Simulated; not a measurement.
**Run report: CdS, geometry relaxation (part 1 of 2)**

- system: CdS (2 atoms in the cell)
- method: DFT, PBE, PAW with the program's default frozen-core files, scalar-relativistic, no spin polarisation

The structure was built on a prototype by a generator; it need not be a known phase. It belongs to a series of runs on one base structure; here: cell relaxed at zero pressure. Figures and captions count atoms from 1; the log counts them from 0 in places.

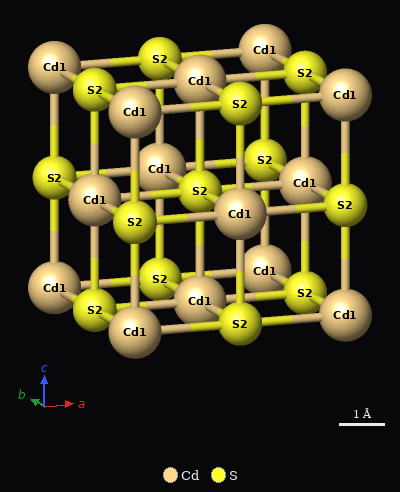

**Figure 1.** The starting structure (ball-and-stick view of the cell 4 times as large as that of the calculation, set on its symmetry axes, seen slightly off an axis; atoms are numbered from 1 in the order of the input). Near neighbours in the crystal (not all of them lie inside the picture): Cd has 6 S at 2.52 Å; S has 6 Cd at 2.52 Å.

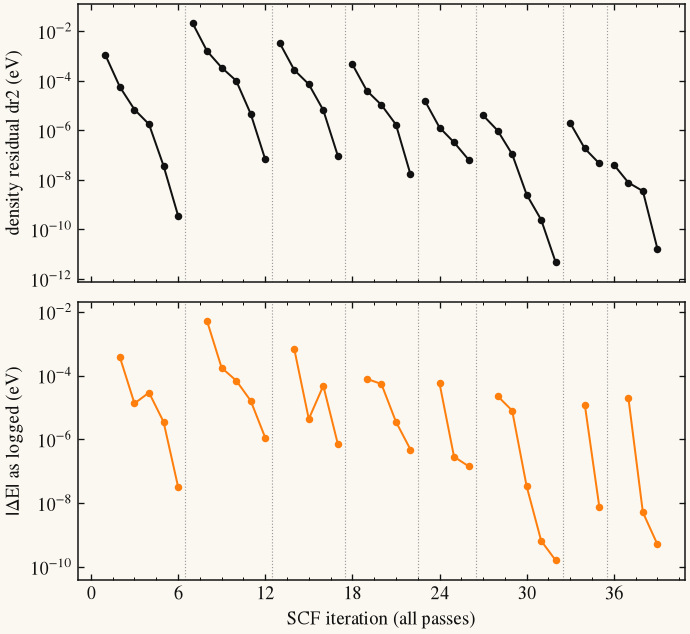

**Figure 2.** Convergence of the self-consistent field: density residual dr2 and size of the energy change against the SCF iteration. The dotted lines part the SCF passes of the relaxation: geometry steps, rejected trials and re-solves on a re-selected basis. The 8 passes take 3 to 6 iterations each, 39 in all.

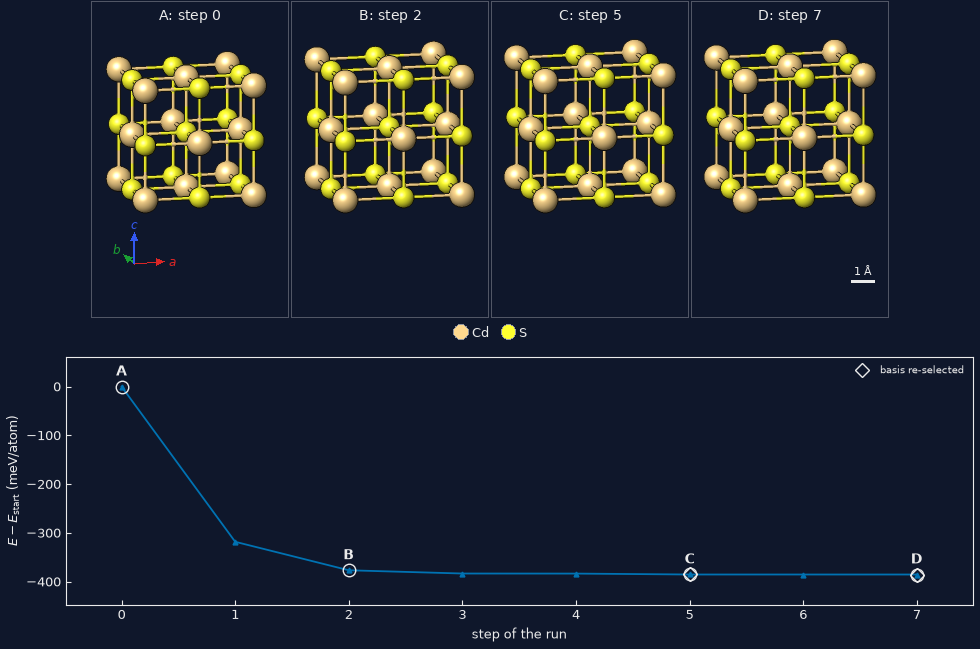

**Figure 3.** Frames of the relaxation (ball-and-stick view of the cell 4 times as large as that of the calculation, set on its symmetry axes, seen slightly off an axis) above the curves, on which the letters mark them (the first geometry is step 0 here and step 1 in the log).

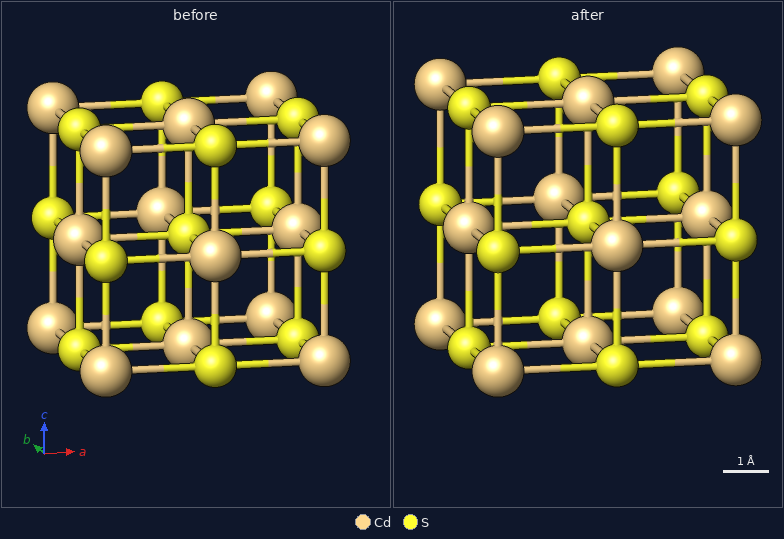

**Figure 4.** Before (left) and after (right) the relaxation, at one scale (ball-and-stick view of the cell 4 times as large as that of the calculation, set on its symmetry axes, seen slightly off an axis). The atoms keep their places relative to the cell (all moves are under 0.005 Å). The drawn cell changes as follows: a = b = c 5.046 → 5.495 Å (+8.9 %); the volume changes by +29.2 %. Distances before and after: Cd1–S2 2.523 → 2.747 Å. The space group stays Fm-3m (No. 225). Over 5 geometry steps the energy falls by 385 meV per atom. All forces vanish by symmetry, so only the cell relaxes. Pressure: 33.57 GPa at the start and 0.01 GPa at the end. 1 further SCF at an unchanged geometry re-selected the plane-wave basis for the new cell. The energy change given includes the shifts at the re-selections in mid-walk, which come without any move. A last SCF at the same geometry on a re-selected plane-wave basis shifts the energy by next to nothing (0.0 meV per atom). (Atoms are counted from 1 in the order of the input.)

The input that produced these results follows, with the program's output.

## Input
```yaml
crystal:
  lattice:
    - [0.0, 2.5228479314, 2.5228479314]
    - [2.5228479314, 0.0, 2.5228479314]
    - [2.5228479314, 2.5228479314, 0.0]
  atoms:
    - { symbol: Cd, position: [0.0, 0.0, 0.0] }
    - { symbol: S, position: [0.5, 0.5, 0.5] }
kpoints:
  mp_grid: { grid: [14, 14, 14] }
scf:
  occupations: { method: fermi_dirac, width: 0.1 }
hamiltonian:
  xc: pbe
  pseudopotentials: { kind: paw }
output:
  forces: true
  stress: true
relax:
  f_tol: 0.005
  max_steps: 40
  cell: {}
```

Launch command:
```bash
dft run input.yaml --threads 1 --pin off --max-ram 3584MiB --backend cpu --events-out ev --progress --plain --runs-dir out
```

## The program's output
```
Engine: dft, aarch64-unknown-linux-gnu
Pseudopotentials: kind: paw
Pseudopotential: Cd, paw, valence charge 20, recommended cutoff 420 eV (normal), Cd.paw
Pseudopotential: S, paw, valence charge 6, recommended cutoff 420 eV (normal), S.paw
Functional definition: PBE
  parameter kappa = 0.804
  parameter beta = 0.06672455060314922
  exchange = pbe_x(kappa = kappa, mu = beta*pi^2/3)
  correlation = pbe_c(beta = beta)
Crystal: 2 atoms, lattice volume = 32.115 Å³
Basis set: ecut = 420 eV, 609 PW (Γ), exchange–correlation on 48×48×48 points (8 copies of the dense FFT grid, shifted against one another)
Bands: 17, of which v1, the nominal top of the filled ones, is band 13 counted from 1 (12 counted from 0)
Symmetry: 48 space group operations
Space group: Fm-3m (ITA 225), of the structure as read, at distance tolerance 3.2e-5 Å
k-points: 104 of 2744
Non-local potential: Cd, projectors of the file, l = 0: 3, l = 1: 2, l = 2: 2, l = 3: 1
Non-local potential: S, projectors of the file, l = 0: 2, l = 1: 2, l = 2: 2
PAW form: soft (Blöchl's): semilocal exchange-correlation on the pseudo side does not see the compensation charge
PAW one-centre angular grid: Cd, 590 points (default); XC on 64 Gauss nodes
PAW one-centre angular grid: S, 110 points (default); XC on 64 Gauss nodes
Initial density: superposition of atomic densities (neutral atoms: chi_scale 0, normalization atom), corrected by the library's trained network
Initial wavefunctions: pseudopotential atomic-orbital guess
Functional: x = pbe(κ = 0.804, μ = 0.2195149727645171), c = pbe(β = 0.06672455060314922)
SCF iter   1: F=—  HF=-9156.789641 eV  |F-HF|=—  |Δ(HF+E_count)|=         —  Δρ=1.59e-3  dr2=1.08e-3  ethr=1.77e-3  ⟨swp⟩=4.9  Hψ=8433  notcnv=0
preconditioner: auto → none  [insulator: Δε(μ)=0.250 eV  Ē_g=13.761 eV  σ=0.100 eV  W_gap=0.56  n_scr=14 (ndim 8)  ℏωp=27.8 eV  f_vac=0.000  D(μ)=0.07/eV (n_scr^D=0)  ε∞_Penn≈5.1]
SCF iter   2: F=—  HF=-9156.789270 eV  |F-HF|=—  |Δ(HF+E_count)|=   3.71e-4  Δρ=5.06e-4  dr2=5.57e-5  ethr=4.14e-6  ⟨swp⟩=2.1  Hψ=3512  notcnv=0
SCF iter   3: F=—  HF=-9156.789257 eV  |F-HF|=—  |Δ(HF+E_count)|=   1.34e-5  Δρ=2.02e-4  dr2=6.89e-6  ethr=2.14e-7  ⟨swp⟩=2.1  Hψ=2638  notcnv=0
SCF iter   4: F=—  HF=-9156.789286 eV  |F-HF|=—  |Δ(HF+E_count)|=   2.93e-5  Δρ=1.05e-4  dr2=1.76e-6  ethr=2.65e-8  ⟨swp⟩=2.1  Hψ=2584  notcnv=0
iter 5 did not close the SCF: its close was put off for the readings that it lacked (scf_convergence_deferred on its scf_iter line)
SCF iter   5: F=-9156.789289 eV  HF=-9156.789289 eV  |F-HF|=2.19e-8  |Δ(HF+E_count)|=   3.56e-6  Δρ=1.46e-5  dr2=3.72e-8  ethr=6.77e-9  ⟨swp⟩=2.7  Hψ=3312  notcnv=0
SCF iter   6: F=-9156.789289 eV  HF=-9156.789289 eV  |F-HF|=6.55e-11  |Δ(HF+E_count)|=   3.30e-8  Δρ=1.29e-6  dr2=3.63e-10  ethr=1.43e-10  ⟨swp⟩=2.0  Hψ=5667  notcnv=0
SCF 1 converged in 6 iterations: F = -9156.789289 eV  dr2 = 3.63e-10
  greatest PAW one-centre occupation: 1.000 electrons in one spin orbital (limit 2), on the Cd atom at site 0 (counted from 0), in its partial waves of l = 0
relax step   1: F+E_penalty+E_count = -9156.78928947 eV  Δ(F+E_penalty+E_count) = +0.000e0 eV  max|allowed force component| = 4.109e-30 eV/Å  Δτ_max = 0.0000 Å  P = +33.569 GPa  Ω = 32.115 Å³  (6 SCF iters, dr2 threshold 1.00e-7 eV, accepted)
Crystal: 2 atoms, lattice volume = 37.034 Å³
Basis set: ecut = 420 eV, 725 PW (Γ), exchange–correlation on 48×48×48 points (8 copies of the dense FFT grid, shifted against one another)
Initial density: handed on by an earlier stage of this run
Initial wavefunctions: those handed on with the density
iter 1 solved again at ethr=8.12e-5 eV; its pass at ethr=3.10e-3 eV (dr2=2.11e-2 eV) is discarded
SCF iter   1: F=—  HF=-9157.431103 eV  |F-HF|=—  |Δ(HF+E_count)|=         —  Δρ=6.20e-3  dr2=2.11e-2  ethr=8.12e-5  ⟨swp⟩=1.0  Hψ=11326  notcnv=0
preconditioner: auto → none  [insulator: Δε(μ)=0.261 eV  Ē_g=13.023 eV  σ=0.100 eV  W_gap=0.57  n_scr=14 (ndim 8)  ℏωp=25.9 eV  f_vac=0.006  D(μ)=0.08/eV (n_scr^D=0)  ε∞_Penn≈5.0]
SCF iter   2: F=—  HF=-9157.426035 eV  |F-HF|=—  |Δ(HF+E_count)|=   5.07e-3  Δρ=1.91e-3  dr2=1.57e-3  ethr=8.12e-5  ⟨swp⟩=2.0  Hψ=2730  notcnv=0
SCF iter   3: F=—  HF=-9157.425861 eV  |F-HF|=—  |Δ(HF+E_count)|=   1.75e-4  Δρ=1.13e-3  dr2=3.41e-4  ethr=6.04e-6  ⟨swp⟩=2.2  Hψ=2947  notcnv=0
SCF iter   4: F=—  HF=-9157.425931 eV  |F-HF|=—  |Δ(HF+E_count)|=   7.00e-5  Δρ=4.67e-4  dr2=1.01e-4  ethr=1.31e-6  ⟨swp⟩=2.1  Hψ=2820  notcnv=0
SCF iter   5: F=—  HF=-9157.425914 eV  |F-HF|=—  |Δ(HF+E_count)|=   1.63e-5  Δρ=1.03e-4  dr2=4.66e-6  ethr=3.88e-7  ⟨swp⟩=2.3  Hψ=2589  notcnv=0
SCF iter   6: F=-9157.425915 eV  HF=-9157.425915 eV  |F-HF|=1.59e-8  |Δ(HF+E_count)|=   1.13e-6  Δρ=1.19e-5  dr2=6.78e-8  ethr=7.69e-10  ⟨swp⟩=3.0  Hψ=6894  notcnv=0
SCF 2 converged in 6 iterations: F = -9157.425915 eV  dr2 = 6.78e-8
relax step   2: F+E_penalty+E_count = -9157.42591543 eV  Δ(F+E_penalty+E_count) = -6.366e-1 eV  max|allowed force component| = 1.956e-30 eV/Å  Δτ_max = 0.0000 Å  P = +10.678 GPa  Ω = 37.034 Å³  energy of the carried Pulay correction = -1.685e-3 eV  (6 SCF iters, dr2 threshold 2.00e-7 eV, accepted)
Crystal: 2 atoms, lattice volume = 39.877 Å³
Basis set: ecut = 420 eV, 749 PW (Γ), exchange–correlation on 48×48×48 points (8 copies of the dense FFT grid, shifted against one another)
iter 1 solved again at ethr=1.29e-5 eV; its pass at ethr=3.10e-3 eV (dr2=3.34e-3 eV) is discarded
SCF iter   1: F=—  HF=-9157.543393 eV  |F-HF|=—  |Δ(HF+E_count)|=         —  Δρ=2.40e-3  dr2=3.32e-3  ethr=1.29e-5  ⟨swp⟩=1.0  Hψ=10555  notcnv=0
preconditioner: auto → none  [insulator: Δε(μ)=0.262 eV  Ē_g=12.624 eV  σ=0.100 eV  W_gap=0.57  n_scr=14 (ndim 8)  ℏωp=24.9 eV  f_vac=0.006  D(μ)=0.07/eV (n_scr^D=0)  ε∞_Penn≈4.9]
SCF iter   2: F=—  HF=-9157.542709 eV  |F-HF|=—  |Δ(HF+E_count)|=   6.84e-4  Δρ=8.15e-4  dr2=2.73e-4  ethr=1.28e-5  ⟨swp⟩=2.0  Hψ=2633  notcnv=0
SCF iter   3: F=—  HF=-9157.542713 eV  |F-HF|=—  |Δ(HF+E_count)|=   4.35e-6  Δρ=5.05e-4  dr2=7.24e-5  ethr=1.05e-6  ⟨swp⟩=2.0  Hψ=2466  notcnv=0
SCF iter   4: F=—  HF=-9157.542761 eV  |F-HF|=—  |Δ(HF+E_count)|=   4.82e-5  Δρ=1.34e-4  dr2=6.50e-6  ethr=2.78e-7  ⟨swp⟩=2.0  Hψ=2611  notcnv=0
SCF iter   5: F=-9157.542761 eV  HF=-9157.542761 eV  |F-HF|=8.55e-8  |Δ(HF+E_count)|=   7.15e-7  Δρ=2.21e-5  dr2=9.34e-8  ethr=7.69e-10  ⟨swp⟩=3.4  Hψ=7960  notcnv=0
SCF 3 converged in 5 iterations: F = -9157.542761 eV  dr2 = 9.34e-8
relax step   3: F+E_penalty+E_count = -9157.54276064 eV  Δ(F+E_penalty+E_count) = -1.168e-1 eV  max|allowed force component| = 1.216e-30 eV/Å  Δτ_max = 0.0000 Å  P = +3.058 GPa  Ω = 39.877 Å³  energy of the carried Pulay correction = -2.499e-3 eV  (5 SCF iters, dr2 threshold 2.00e-7 eV, accepted)
Crystal: 2 atoms, lattice volume = 41.144 Å³
Basis set: ecut = 420 eV, 821 PW (Γ), exchange–correlation on 48×48×48 points (8 copies of the dense FFT grid, shifted against one another)
iter 1 solved again at ethr=1.84e-6 eV; its pass at ethr=3.10e-3 eV (dr2=4.78e-4 eV) is discarded
```

The run behind this (2 atoms in its input) took 21 s on one thread of Arm Neoverse V1, with a peak memory of 0.36 GiB. The host was shared, and the program was a development build.
